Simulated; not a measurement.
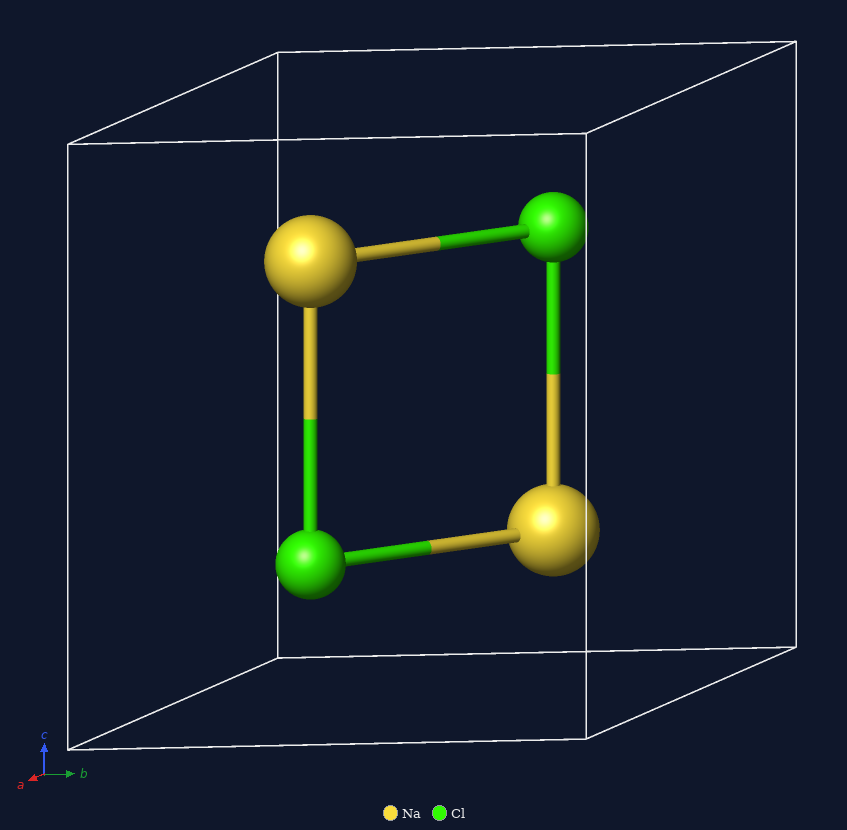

The crystal in a ball-and-stick representation, seen slightly off an axis. The lines enclose the conventional unit cell; boundary atoms appear with their images. Cell: a = 4.78 Å, b = 4.78 Å, c = 5.66 Å, α = 90.00°, β = 90.00°, γ = 120.00°.

Its origin is a structure type filled with these elements by a generator (whether the compound takes this form wasn't checked). Earlier steps of the study may have refined or changed the cell and positions. An electronic-structure calculation with the program was run on it.

Question: Summary of the structure:

Answer: Formula: NaCl. It belongs to space group P6_3/mmc (No. 194) and has a primitive hexagonal lattice. Cell content 2 Na, 2 Cl; Z = 2. The coordination shell of Na holds five Cl in a trigonal bipyramidal arrangement at about 2.8 Å. The coordination shell of Cl holds five Na in a trigonal bipyramidal arrangement at about 2.8 Å. The bonds build a three-dimensional framework.

Run with DFT PBE, scalar-relativistic, plane waves, PAW and these settings: E_cut = 420 eV, k-points on a 6×6×4 grid, Gaussian smearing of 0.02 eV, no spin polarisation.

Question: Metal or not?

Answer: An insulator at this level, with a gap of 4.74 eV, direct.

Question: Predict the Bader charges.

Answer: Na +0.87 e; Cl -0.87 e.

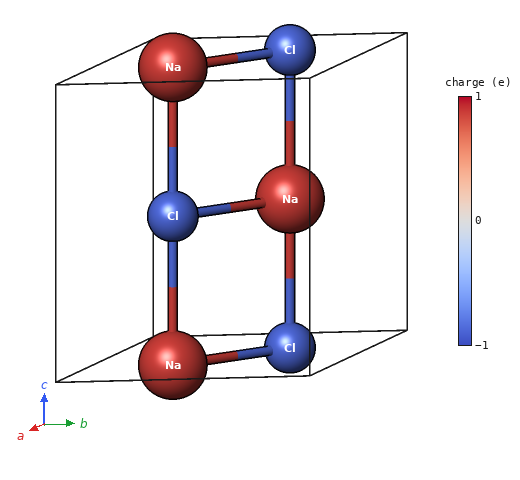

The atoms coloured by those charges. The run's cell of 4 atoms is drawn, so axes and origin can differ from the first picture.

Question: Does the calculation find this structure at rest?

Answer: Yes. All forces vanish to within 0.01 eV/Å. The pressure is 0.0 GPa, close to zero.

The PBE single point behind this (4 atoms in its input) needed 50 s (wall time) on one thread of Arm Neoverse V1, with a peak memory of 0.43 GiB. Launch command: `dft run input.yaml --threads 1 --pin off --max-ram 2560MiB --backend cpu --events-out ev --progress --plain --runs-dir out`. The host was shared with other jobs. The program was a development build.
